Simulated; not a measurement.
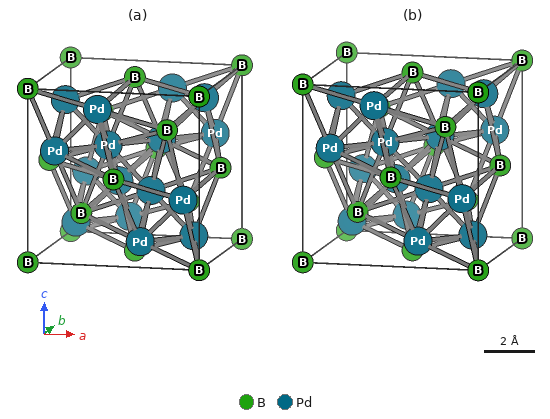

The structure of crystalline BPd2 (a generated structure, set up in Fd-3m) (coarse preliminary run) before (left) and after (right) a relaxation, at one scale.

Style: ball-and-stick. Shown: the conventional cell (4 times the calculation's cell), slightly off an axis. Lengths and directions refer to the drawn axes.

The calculation used DFT PBE, scalar-relativistic, plane waves, PAW. Set-up: plane-wave cutoff 420 eV; k-point mesh 4 × 4 × 4; occupations gaussian; smearing width 0.1 eV; no spin polarisation; cell and atoms relaxed; force threshold 0.04 eV/Å; at most 70 steps.

**What changed between the two?**

The atoms keep their places relative to the cell (all moves are under 0.005 Å). Cell: a = b = c 7.076 → 7.248 Å (+2.4 %). Volume +7.5 %. Some distances before and after: B–Pd 2.934 → 3.005 Å, Pd–Pd 2.502 → 2.563 Å. The space group stays Fd-3m (No. 227). The energy falls by 30.5 meV per atom in 2 accepted moves (3 points after the start). All forces vanish by symmetry, so only the cell relaxes. Pressure: 9.89 GPa at the start and −0.32 GPa at the end. The SCF was repeated once at an unchanged geometry on a basis and grid sized afresh for the cell, which shifted the energy by 0.5 meV per atom at most. Cost: 6.2 s on 1 thread of Intel(R) Xeon(R) Platinum 8375C CPU @ 2.90GHz (Ice Lake), on a shared host, peak memory 0.46 GiB.
